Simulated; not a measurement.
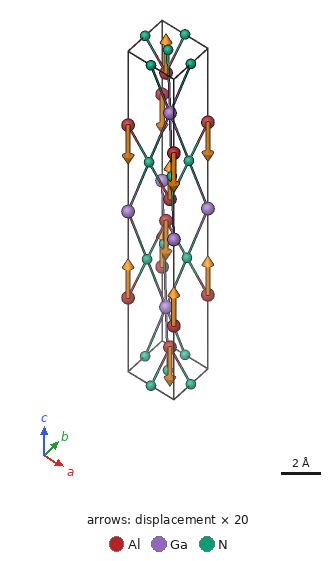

A relaxation of crystalline Al₂GaN₃ (a generated structure, set up in R-3m) (coarse preliminary run). The starting structure is drawn; orange arrows show the displacements (the part carried along by the change of the cell is left out), magnified 20 times.

Style: ball-and-stick. Shown: the conventional cell (3 times the calculation's cell), from a free direction. Lengths and directions refer to the drawn axes.

Method: DFT PBE, scalar-relativistic, plane waves, PAW. (plane-wave cutoff 420 eV; k-point mesh 6 × 6 × 6; occupations gaussian; smearing width 0.1 eV; no spin polarisation; cell and atoms relaxed; force threshold 0.04 eV/Å; at most 70 steps)

Atoms of which element are displaced furthest, and by how much?

Aluminium: up to 0.11 Å, against 0.00 Å for gallium.

Describe the change and its energy.

The energy falls by 469 meV per atom in 6 accepted moves (7 points after the start). Largest force component: 3.5 eV/Å at the start, 0.0098 eV/Å at the end. Pressure: −12.00 GPa at the start and 0.04 GPa at the end. The SCF was repeated once at an unchanged geometry on a basis and grid sized afresh for the cell, which shifted the energy by 0.3 meV per atom at most. The largest moves relative to the cell, 0.11 Å, are those of Al atoms. Ga and N stay in place. The volume changes by −11.2 %, with a = b 4.146 → 4.324 Å (+4.3 %), c 18.320 → 14.968 Å (−18.3 %). Some distances before and after: Ga–N 3.280 → 2.789 Å, Al–N 2.230 → 1.893 Å. Among the angles between lasting bonds that change: N–Al–N 55.4° → 69.7°. The space group stays R-3m (No. 166). Cost: 40 s on 1 thread of Arm Neoverse V2, on a shared host, peak memory 0.38 GiB.
